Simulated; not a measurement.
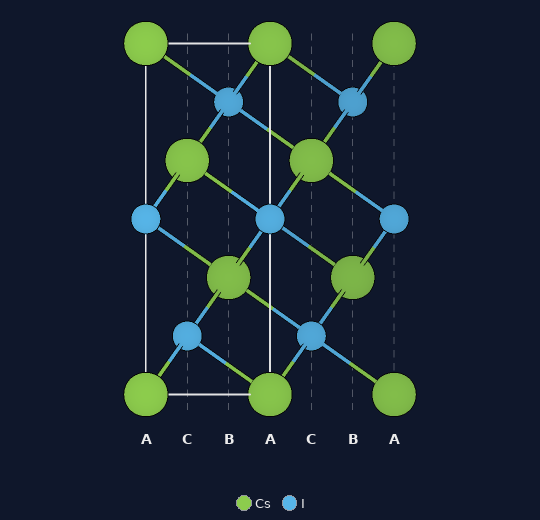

The picture looks along a close-packed row of the hexagonal mesh; [111] points upwards. The dashed lines mark the three columns A (0, 0), B (1/3, 2/3) and C (2/3, 1/3). The box is the hexagonal cell of the face-centred cubic lattice. The sequence starts with the first layer at or above the cell's origin.

The compound is CsI, taken as coordinates from a relaxation with DFT, PBEsol, plane waves, PAW; the starting structure was generated, so it need not be a known form of this composition.

### List the layers of one repeat.

Cs(A) – I(C) – Cs(B) – I(A) – Cs(C) – I(B) (six layers in 13.24 Å).

### How are the I layers alone stacked?

I layers alone: CAB, the cubic close-packed type.

### Which positions between or in the I layers do the other atoms fill?

Cs: three octahedral sites in each hexagonal cell.

Timing: the PBEsol relaxation behind this (2 atoms in its input) needed 5 s on 2 threads (processor not recorded). The program was a development build.
